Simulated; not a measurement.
Geometry relaxation, with input and output: SnSe (part 1 of 2)

SnSe (2 atoms in the cell), computed with DFT, PBE, PAW with the program's default frozen-core files, scalar-relativistic, no spin polarisation.

The structure was built on a prototype by a generator; it need not be a known phase. It belongs to a series of runs on one base structure; here: cell relaxed at zero pressure. Figures and captions count atoms from 1; the log counts them from 0 in places.

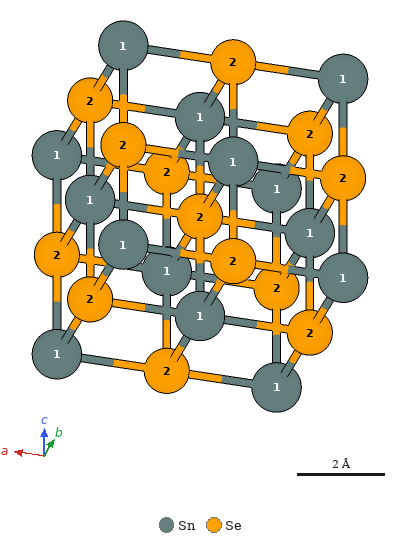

**Figure 1.** The structure as given in the input (ball-and-stick view of the cell 4 times as large as that of the calculation, set on its symmetry axes, seen at an oblique angle; atoms are numbered from 1 in the order of the input). Near neighbours in the crystal (not all of them lie inside the picture): Sn has 6 Se at 2.65 Å; Se has 6 Sn at 2.65 Å.

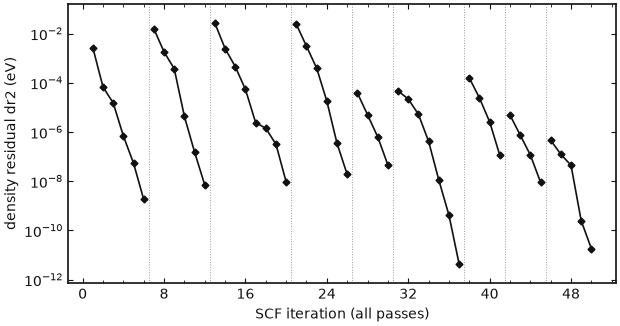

**Figure 2.** Convergence of the self-consistent field: density residual dr2 against the SCF iteration. The dotted lines part the SCF passes of the relaxation: geometry steps, rejected trials and re-solves on a re-selected basis. The 9 passes take 4 to 8 iterations each, 50 in all.

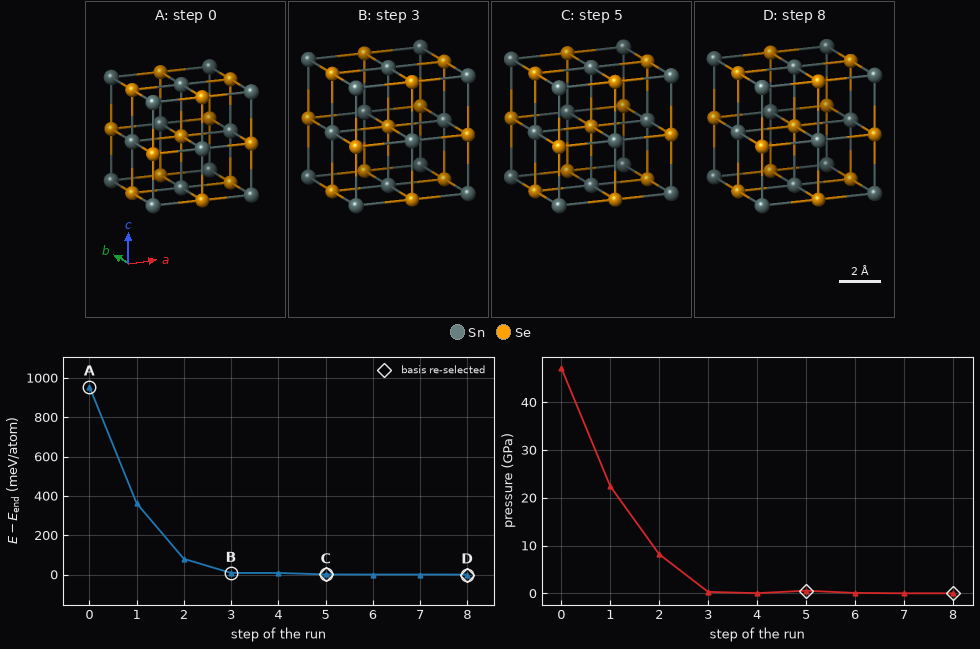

**Figure 3.** Frames of the relaxation (ball-and-stick view of the cell 4 times as large as that of the calculation, set on its symmetry axes, seen slightly off an axis) above the curves, on which the letters mark them (the first geometry is step 0 here and step 1 in the log).

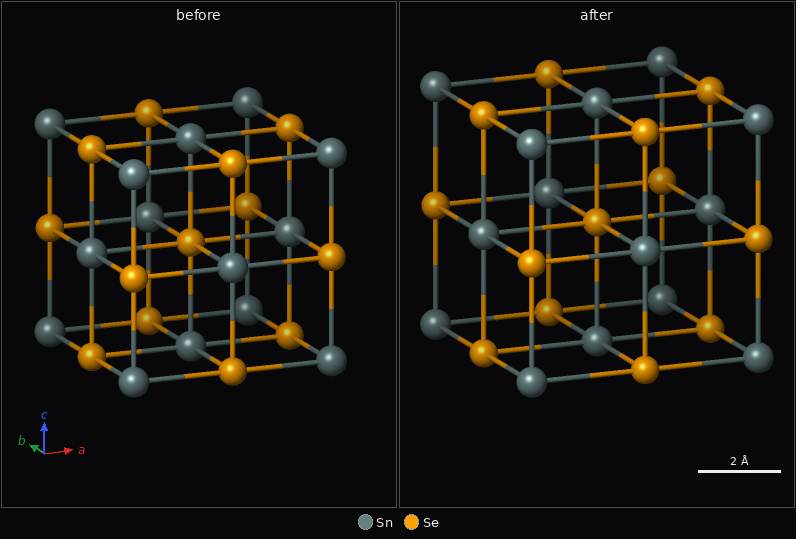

**Figure 4.** Before (left) and after (right) the relaxation, at one scale (ball-and-stick view of the cell 4 times as large as that of the calculation, set on its symmetry axes, seen slightly off an axis). The atoms keep their places relative to the cell (all moves are under 0.005 Å). The drawn cell changes as follows: a = b = c 5.291 → 6.063 Å (+14.6 %); the volume changes by +50.4 %. Distances before and after: Sn1–Se2 2.645 → 3.031 Å. The space group stays Fm-3m (No. 225). After 6 geometry steps the energy has fallen by 956 meV per atom. All forces vanish by symmetry, so only the cell relaxes. The pressure goes from 47.20 to 0.00 GPa. 1 further SCF at an unchanged geometry re-selected the plane-wave basis for the new cell. The energy change given includes the shifts at the re-selections in mid-walk, which come without any move. A last SCF at the same geometry on a re-selected plane-wave basis shifts the energy by next to nothing (0.0 meV per atom). (Atoms are counted from 1 in the order of the input.)

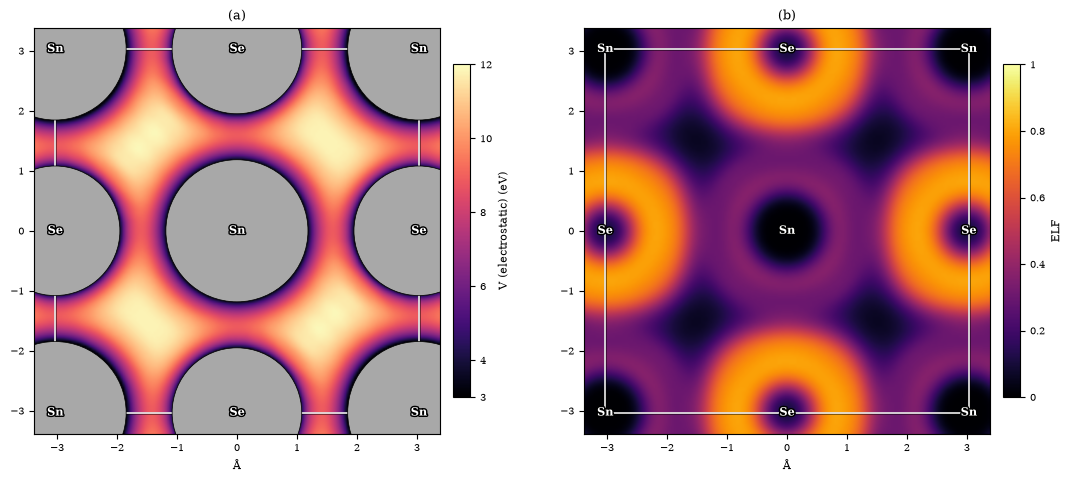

**Figure 5.** (a) electrostatic potential energy of an electron; (b) ELF on the (010) plane of the conventional cell. Grey discs, where drawn, cover atomic cores. The section cuts through Sn and Se sites. Sn–Se (3.03 Å): the ELF peaks at about 0.80 in the valence shell of Se, 0.8 Å from its nucleus, and drops to about 0.30 between the two atoms. Outside the cores the potential energy rises away from the atoms and is highest about 1.9 Å from the nearest atoms; outside the discs it spans about 9 eV, and its zero is arbitrary. The fields are those of the smooth PAW valence density.

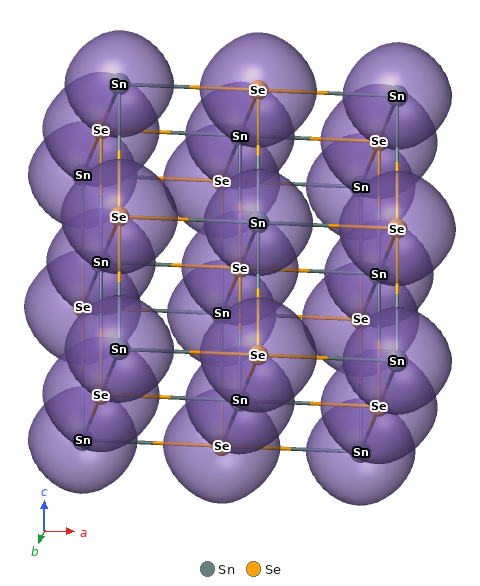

**Figure 6.** Isosurface of the valence charge density (pseudo) at 0.3 e/Å³ (purple), seen at an oblique angle. Sticks mark near contacts. The outline is the cell set on symmetry axes. At this value the density breaks into separate islands; it holds about 85 % of the electrons treated as valence (semicore included). It is pinched off along the Sn–Se (3.03 Å) contacts. On the grid the lowest density along these lines, outside the cores, is 0.22 e/Å³ (Sn–Se, 3.03 Å).

These pictures come from the run below.

### The input
```yaml
crystal:
  lattice:
    - [0.0, 2.6454205252, 2.6454205252]
    - [2.6454205252, 0.0, 2.6454205252]
    - [2.6454205252, 2.6454205252, 0.0]
  atoms:
    - { symbol: Sn, position: [0.0, 0.0, 0.0] }
    - { symbol: Se, position: [0.5, 0.5, 0.5] }
kpoints:
  mp_grid: { grid: [13, 13, 13] }
scf:
  occupations: { method: fermi_dirac, width: 0.05 }
hamiltonian:
  xc: pbe
  pseudopotentials: { kind: paw }
output:
  forces: true
  stress: true
  write_density: true
  write_potential: true
  elf: true
  volumetric_format: npy
relax:
  f_tol: 0.005
  max_steps: 40
  cell: {}
```

Command:
```bash
dft run input.yaml --threads 1 --pin off --max-ram 3584MiB --backend cpu --events-out ev --progress --plain --runs-dir out
```

### Log
```
Engine: dft, x86_64-unknown-linux-gnu
Pseudopotentials: kind: paw
Pseudopotential: Sn, paw, valence charge 14, recommended cutoff 420 eV (normal), Sn.paw
Pseudopotential: Se, paw, valence charge 16, recommended cutoff 420 eV (normal), Se.paw
Functional definition: PBE
  parameter kappa = 0.804
  parameter beta = 0.06672455060314922
  exchange = pbe_x(kappa = kappa, mu = beta*pi^2/3)
  correlation = pbe_c(beta = beta)
Crystal: 2 atoms, lattice volume = 37.027 Å³
Basis set: ecut = 420 eV, 725 PW (Γ), exchange–correlation on 54×54×54 points (8 copies of the dense FFT grid, shifted against one another)
Bands: 19, of which v1, the nominal top of the filled ones, is band 15 counted from 1 (14 counted from 0)
Symmetry: 48 space group operations
Space group: Fm-3m (ITA 225), of the structure as read, at distance tolerance 3.3e-5 Å
k-points: 84 of 2197
Non-local potential: Sn, projectors of the file, l = 0: 2, l = 1: 2, l = 2: 2, l = 3: 2
Non-local potential: Se, projectors of the file, l = 0: 2, l = 1: 2, l = 2: 3, l = 3: 1
PAW form: soft (Blöchl's): semilocal exchange-correlation on the pseudo side does not see the compensation charge
PAW one-centre angular grid: Sn, 590 points (default); XC on 64 Gauss nodes
PAW one-centre angular grid: Se, 590 points (default); XC on 64 Gauss nodes
Initial density: superposition of atomic densities (neutral atoms: chi_scale 0, normalization atom), corrected by the library's trained network
Initial wavefunctions: pseudopotential atomic-orbital guess
Functional: x = pbe(κ = 0.804, μ = 0.2195149727645171), c = pbe(β = 0.06672455060314922)
SCF iter   1: F=—  HF=-11492.247440 eV  |F-HF|=—  |Δ(HF+E_count)|=         —  Δρ=2.61e-3  dr2=2.66e-3  ethr=1.77e-3  ⟨swp⟩=5.8  Hψ=7911  notcnv=0
preconditioner: auto → none  [insulator: Δε(μ)=0.229 eV  Ē_g=19.041 eV  σ=0.050 eV  W_gap=0.61  n_scr=14 (ndim 8)  ℏωp=27.3 eV  f_vac=0.000  D(μ)=0.46/eV (n_scr^D=0)  ε∞_Penn≈3.1]
SCF iter   2: F=—  HF=-11492.245840 eV  |F-HF|=—  |Δ(HF+E_count)|=   1.60e-3  Δρ=6.36e-4  dr2=6.70e-5  ethr=8.87e-6  ⟨swp⟩=2.0  Hψ=3805  notcnv=0
SCF iter   3: F=—  HF=-11492.245828 eV  |F-HF|=—  |Δ(HF+E_count)|=   1.19e-5  Δρ=3.82e-4  dr2=1.52e-5  ethr=2.23e-7  ⟨swp⟩=2.0  Hψ=2858  notcnv=0
SCF iter   4: F=—  HF=-11492.245848 eV  |F-HF|=—  |Δ(HF+E_count)|=   2.07e-5  Δρ=6.85e-5  dr2=6.91e-7  ethr=5.08e-8  ⟨swp⟩=2.0  Hψ=2855  notcnv=0
iter 5 did not close the SCF: its close was put off for the readings that it lacked (scf_convergence_deferred on its scf_iter line)
SCF iter   5: F=-11492.245849 eV  HF=-11492.245849 eV  |F-HF|=6.36e-8  |Δ(HF+E_count)|=   8.58e-7  Δρ=1.92e-5  dr2=5.36e-8  ethr=2.30e-9  ⟨swp⟩=2.0  Hψ=2438  notcnv=0
SCF iter   6: F=-11492.245849 eV  HF=-11492.245849 eV  |F-HF|=4.97e-9  |Δ(HF+E_count)|=   8.21e-8  Δρ=3.39e-6  dr2=1.80e-9  ethr=1.79e-10  ⟨swp⟩=5.6  Hψ=8764  notcnv=0
SCF 1 converged in 6 iterations: F = -11492.245849 eV  dr2 = 1.80e-9
  greatest PAW one-centre occupation: 1.000 electrons in one spin orbital (limit 2), on the Se atom at site 1 (counted from 0), in its partial waves of l = 2
relax step   1: F+E_penalty+E_count = -11492.24584942 eV  Δ(F+E_penalty+E_count) = +0.000e0 eV  max|allowed force component| = 1.157e-29 eV/Å  Δτ_max = 0.0000 Å  P = +47.204 GPa  Ω = 37.027 Å³  (6 SCF iters, dr2 threshold 1.00e-7 eV, accepted)
Crystal: 2 atoms, lattice volume = 42.710 Å³
Basis set: ecut = 420 eV, 869 PW (Γ), exchange–correlation on 54×54×54 points (8 copies of the dense FFT grid, shifted against one another)
Initial density: handed on by an earlier stage of this run
Initial wavefunctions: those handed on with the density
iter 1 solved again at ethr=5.22e-5 eV; its pass at ethr=3.10e-3 eV (dr2=1.57e-2 eV) is discarded
SCF iter   1: F=—  HF=-11493.434182 eV  |F-HF|=—  |Δ(HF+E_count)|=         —  Δρ=5.32e-3  dr2=1.55e-2  ethr=5.22e-5  ⟨swp⟩=1.6  Hψ=11929  notcnv=0
preconditioner: auto → none  [insulator: Δε(μ)=0.244 eV  Ē_g=18.291 eV  σ=0.050 eV  W_gap=0.56  n_scr=14 (ndim 8)  ℏωp=25.4 eV  f_vac=0.004  D(μ)=0.32/eV (n_scr^D=0)  ε∞_Penn≈2.9]
SCF iter   2: F=—  HF=-11493.432051 eV  |F-HF|=—  |Δ(HF+E_count)|=   2.13e-3  Δρ=2.18e-3  dr2=1.80e-3  ethr=5.17e-5  ⟨swp⟩=3.0  Hψ=2537  notcnv=0
SCF iter   3: F=—  HF=-11493.432411 eV  |F-HF|=—  |Δ(HF+E_count)|=   3.60e-4  Δρ=1.03e-3  dr2=3.71e-4  ethr=6.00e-6  ⟨swp⟩=2.1  Hψ=2805  notcnv=0
SCF iter   4: F=—  HF=-11493.432583 eV  |F-HF|=—  |Δ(HF+E_count)|=   1.72e-4  Δρ=1.06e-4  dr2=4.27e-6  ethr=1.24e-6  ⟨swp⟩=2.1  Hψ=1962  notcnv=0
SCF iter   5: F=—  HF=-11493.432584 eV  |F-HF|=—  |Δ(HF+E_count)|=   3.34e-7  Δρ=2.35e-5  dr2=1.52e-7  ethr=1.42e-8  ⟨swp⟩=2.0  Hψ=2862  notcnv=0
SCF iter   6: F=-11493.432584 eV  HF=-11493.432584 eV  |F-HF|=1.15e-8  |Δ(HF+E_count)|=   4.96e-8  Δρ=6.69e-6  dr2=7.01e-9  ethr=5.08e-10  ⟨swp⟩=6.7  Hψ=10972  notcnv=0
SCF 2 converged in 6 iterations: F = -11493.432584 eV  dr2 = 7.01e-9
relax step   2: F+E_penalty+E_count = -11493.43258364 eV  Δ(F+E_penalty+E_count) = -1.187e0 eV  max|allowed force component| = 1.657e-29 eV/Å  Δτ_max = 0.0000 Å  P = +22.438 GPa  Ω = 42.710 Å³  energy of the carried Pulay correction = -2.494e-3 eV  (6 SCF iters, dr2 threshold 2.00e-7 eV, accepted)
Crystal: 2 atoms, lattice volume = 48.947 Å³
Basis set: ecut = 420 eV, 941 PW (Γ), exchange–correlation on 54×54×54 points (8 copies of the dense FFT grid, shifted against one another)
iter 1 solved again at ethr=9.18e-5 eV; its pass at ethr=3.10e-3 eV (dr2=2.76e-2 eV) is discarded
SCF iter   1: F=—  HF=-11494.004250 eV  |F-HF|=—  |Δ(HF+E_count)|=         —  Δρ=5.43e-3  dr2=2.62e-2  ethr=9.18e-5  ⟨swp⟩=1.5  Hψ=11111  notcnv=0
preconditioner: auto → none  [insulator: Δε(μ)=0.230 eV  Ē_g=17.711 eV  σ=0.050 eV  W_gap=0.81  n_scr=14 (ndim 8)  ℏωp=23.7 eV  f_vac=0.015  D(μ)=0.10/eV (n_scr^D=0)  ε∞_Penn≈2.8]
SCF iter   2: F=—  HF=-11493.998086 eV  |F-HF|=—  |Δ(HF+E_count)|=   6.16e-3  Δρ=2.05e-3  dr2=2.45e-3  ethr=8.75e-5  ⟨swp⟩=3.0  Hψ=2615  notcnv=0
SCF iter   3: F=—  HF=-11493.997980 eV  |F-HF|=—  |Δ(HF+E_count)|=   1.06e-4  Δρ=9.99e-4  dr2=4.54e-4  ethr=8.18e-6  ⟨swp⟩=2.1  Hψ=2803  notcnv=0
SCF iter   4: F=—  HF=-11493.998154 eV  |F-HF|=—  |Δ(HF+E_count)|=   1.73e-4  Δρ=3.38e-4  dr2=5.34e-5  ethr=1.51e-6  ⟨swp⟩=2.0  Hψ=2431  notcnv=0
SCF iter   5: F=—  HF=-11493.998151 eV  |F-HF|=—  |Δ(HF+E_count)|=   3.25e-6  Δρ=8.83e-5  dr2=2.42e-6  ethr=1.78e-7  ⟨swp⟩=2.0  Hψ=2856  notcnv=0
SCF iter   6: F=—  HF=-11493.998152 eV  |F-HF|=—  |Δ(HF+E_count)|=   1.01e-6  Δρ=5.96e-5  dr2=1.41e-6  ethr=8.08e-9  ⟨swp⟩=2.0  Hψ=2860  notcnv=0
SCF iter   7: F=—  HF=-11493.998151 eV  |F-HF|=—  |Δ(HF+E_count)|=   9.04e-7  Δρ=2.77e-5  dr2=3.16e-7  ethr=4.70e-9  ⟨swp⟩=2.0  Hψ=2641  notcnv=0
SCF iter   8: F=-11493.998150 eV  HF=-11493.998150 eV  |F-HF|=1.31e-8  |Δ(HF+E_count)|=   2.30e-7  Δρ=5.72e-6  dr2=9.32e-9  ethr=6.67e-10  ⟨swp⟩=9.3  Hψ=12146  notcnv=0
SCF 3 converged in 8 iterations: F = -11493.998150 eV  dr2 = 9.32e-9
  Residual-converged pass: ⟨swp⟩=1.0  Hψ=1932  notcnv=0  max |occ|·‖R‖ = 6.9e-9 eV (tolerance 1.0e-8 eV)  dr2=9.32e-9  dr2_onsite=8.10e-9  max |Δocc| = 2.6e-10
relax step   3: F+E_penalty+E_count = -11493.99815046 eV  Δ(F+E_penalty+E_count) = -5.656e-1 eV  max|allowed force component| = 8.776e-30 eV/Å  Δτ_max = 0.0000 Å  P = +8.187 GPa  Ω = 48.947 Å³  energy of the carried Pulay correction = -4.856e-3 eV  (8 SCF iters, dr2 threshold 2.00e-7 eV, accepted)
Crystal: 2 atoms, lattice volume = 54.842 Å³
Basis set: ecut = 420 eV, 1067 PW (Γ), exchange–correlation on 54×54×54 points (8 copies of the dense FFT grid, shifted against one another)
iter 1 solved again at ethr=8.21e-5 eV; its pass at ethr=3.10e-3 eV (dr2=2.46e-2 eV) is discarded
SCF iter   1: F=—  HF=-11494.147820 eV  |F-HF|=—  |Δ(HF+E_count)|=         —  Δρ=4.49e-3  dr2=2.39e-2  ethr=8.21e-5  ⟨swp⟩=1.1  Hψ=10970  notcnv=0
preconditioner: auto → none  [insulator: Δε(μ)=0.459 eV  Ē_g=17.319 eV  σ=0.050 eV  W_gap=0.98  n_scr=14 (ndim 8)  ℏωp=22.4 eV  f_vac=0.026  D(μ)=0.01/eV (n_scr^D=0)  ε∞_Penn≈2.7]
SCF iter   2: F=—  HF=-11494.141855 eV  |F-HF|=—  |Δ(HF+E_count)|=   5.96e-3  Δρ=1.97e-3  dr2=3.06e-3  ethr=7.96e-5  ⟨swp⟩=3.4  Hψ=2675  notcnv=0
SCF iter   3: F=—  HF=-11494.141272 eV  |F-HF|=—  |Δ(HF+E_count)|=   5.83e-4  Δρ=8.04e-4  dr2=3.92e-4  ethr=1.02e-5  ⟨swp⟩=2.0  Hψ=2012  notcnv=0
SCF iter   4: F=—  HF=-11494.141382 eV  |F-HF|=—  |Δ(HF+E_count)|=   1.10e-4  Δρ=1.69e-4  dr2=1.79e-5  ethr=1.31e-6  ⟨swp⟩=2.5  Hψ=2514  notcnv=0
SCF iter   5: F=—  HF=-11494.141377 eV  |F-HF|=—  |Δ(HF+E_count)|=   5.45e-6  Δρ=3.22e-5  dr2=3.45e-7  ethr=5.96e-8  ⟨swp⟩=2.0  Hψ=2828  notcnv=0
SCF iter   6: F=-11494.141377 eV  HF=-11494.141377 eV  |F-HF|=3.53e-8  |Δ(HF+E_count)|=   4.17e-7  Δρ=6.91e-6  dr2=1.88e-8  ethr=6.67e-10  ⟨swp⟩=9.4  Hψ=12255  notcnv=0
SCF 4 converged in 6 iterations: F = -11494.141377 eV  dr2 = 1.88e-8
  Residual-converged pass: ⟨swp⟩=1.0  Hψ=1932  notcnv=0  max |occ|·‖R‖ = 6.9e-9 eV (tolerance 1.0e-8 eV)  dr2=1.88e-8  dr2_onsite=3.61e-8  max |Δocc| = 1.3e-11
relax step   4: F+E_penalty+E_count = -11494.14137727 eV  Δ(F+E_penalty+E_count) = -1.432e-1 eV  max|allowed force component| = 5.325e-30 eV/Å  Δτ_max = 0.0000 Å  P = +0.304 GPa  Ω = 54.842 Å³  energy of the carried Pulay correction = -6.799e-3 eV  (6 SCF iters, dr2 threshold 2.00e-7 eV, accepted)
Crystal: 2 atoms, lattice volume = 55.098 Å³
iter 1 solved again at ethr=2.06e-7 eV; its pass at ethr=3.10e-3 eV (dr2=6.19e-5 eV) is discarded
```

The run behind this (2 atoms in its input) took 26 s (wall time) on one thread of Intel Xeon Platinum 8375C (Ice Lake), with a peak memory of 0.44 GiB. The host was shared, and the program was a development build.
